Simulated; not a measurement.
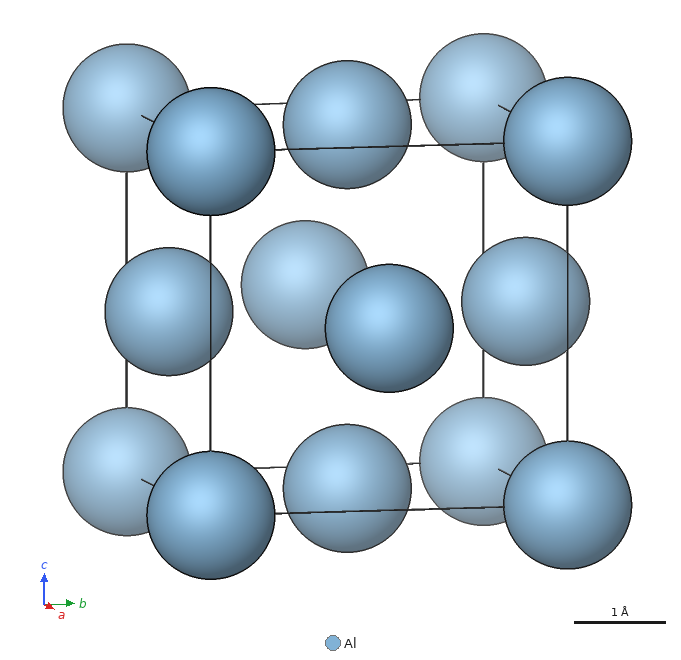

This spheres-only model is shown slightly off an axis. The parallelepiped is the conventional unit cell.

Al, face-centred cubic (Cu type), space group Fm-3m (No. 225), a = 4.040 Å, b = 4.040 Å, c = 4.040 Å, α = 90.00°, β = 90.00°, γ = 90.00°. Provenance: a random cell made by a generator, so it need not be a real form of the element. Earlier steps of the study, as a rule a relaxation of our own, may have changed the cell and positions, so they can lie some per cent off the listed ones. It was run through an electronic-structure code as a DFT input.

This one geometry was computed with an electronic-structure code (DFT, plane waves, PAW) at three levels of theory: PBEsol, r2SCAN and PBE.

Which level gives the highest pressure at this volume, and what does that say about its equilibrium volume?

Highest: PBE (0.0 GPa), which points to the largest equilibrium volume. Lowest, with the smallest volume: r2SCAN (-3.0 GPa). Levels within 0.5 GPa of each other can't be told apart.

How does the band gap change with the level of theory?

All levels give a metal.

Collect the results in a table.

| level | cutoff (eV) | k-mesh of the run's cell | gap (eV) | pressure (GPa) |
| --- | --- | --- | --- | --- |
| PBEsol | 420 | 28×28×28 | metal | -1.5 |
| r2SCAN | 500 | 28×28×28 | metal | -3.0 |
| PBE | 420 | 28×28×28 | metal | 0.0 |

Gaps are taken on the k-mesh, the band path or extra points of each run.

Wall times: PBEsol single point, 60 s; PBE single point, 62 s; r2SCAN single point, 1.8 min. They ran on one thread of Intel Xeon at 2.7 GHz. Launch command: `dft run input.yaml --threads 1 --pin off --max-ram 2560MiB --backend cpu --events-out ev --progress --plain --runs-dir out`. This isn't a like-for-like benchmark. The hosts were shared with other jobs. The program was a development build.
